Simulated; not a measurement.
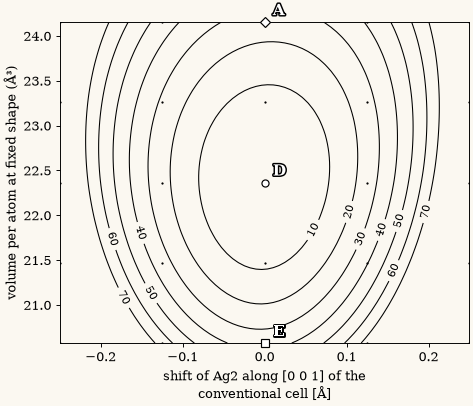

GdAg2 (I4/mmm, No. 139; 3 atoms in the cell). The energy is mapped over a free internal coordinate and the cell. First axis: shift of Ag2 along [0 0 1] of the conventional cell, Cartesian (0 0 1), its symmetry partners moved as symmetry demands (measured in the relaxed cell). Second axis: volume per atom at fixed shape. Nothing is relaxed (all other coordinates fixed). The scan uses a 5 × 5 grid. Points are written as (first, second). Energies are in meV/atom, from the lowest grid point. Open f shells are treated without U or spin-orbit coupling. Computed with an electronic-structure code, DFT PBE, scalar-relativistic, plane waves, PAW. Settings: cutoff 420 eV, k-mesh 14×14×14, gaussian smearing 0.15 eV, spin-polarised.

Drawn: contour lines labelled in meV/atom (none above 70), dots at the grid points, lettered points. Between grid points the surface is interpolated.

### Rank the lettered points by energy, lowest first.

D (0 meV/atom), A (26 meV/atom), E (37 meV/atom).

Time and hardware: the run behind this (3 atoms in its input) needed 13 min on 4 threads of Arm Neoverse V1. Command: `dft run input.yaml --threads 4 --pin off --max-ram 10240MiB --backend cpu --events-out ev --progress --plain --runs-dir out`. The host was shared, and the program was a development build.
